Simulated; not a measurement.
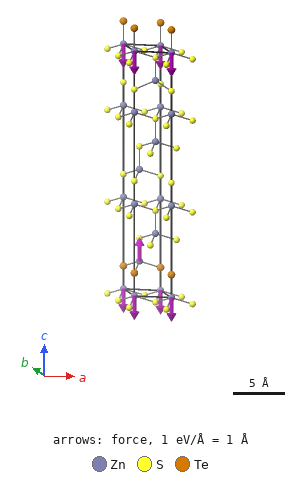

Starting geometry of a crystal of Zn8TeS7 (a generated structure, set up in P3m1) with the computed forces as purple arrows. A ball-and-stick model of the cell of the calculation, seen slightly off an axis.

The calculation used DFT, PBE, plane-wave PAW, default files, scalar-relativistic. (plane-wave cutoff 420 eV; k-point mesh 8 × 8 × 2; occupations fermi dirac; smearing width 0.02 eV; no spin polarisation; atoms relaxed in a fixed cell; force threshold 0.02 eV/Å; at most 60 steps)

What follows when this structure is relaxed?

It isn't relaxed: the largest force vector, on a Zn atom, is 2.49 eV/Å. The final displacements follow the starting forces only in part (cosine between the two patterns 0.67). The energy falls by 0.872 eV per cell of the calculation in 4 geometry steps. The largest force component goes from 2.5 to 0.005 eV/Å. The atom that moves furthest is a Zn atom (0.35 Å along +c). Largest moves by element: Zn 0.35 Å, S 0.28 Å, Te 0.06 Å. The cell doesn't change. Some distances before and after: Te–Zn 2.331 → 2.571 Å, Te–Zn 2.332 → 2.500 Å, S–Zn 2.333 → 2.263 Å, S–Zn 2.332 → 2.299 Å. Bond angles that change, for instance: Zn–Te–Zn 109.3° → 99.1°, Te–Zn–Te 109.3° → 99.1°, Zn–Te–Zn 109.6° → 118.5°. The space group stays P3m1 (No. 156). The run took 5.2 min on 1 thread of Arm Neoverse V1, with other jobs on the host, peak memory 0.87 GiB.
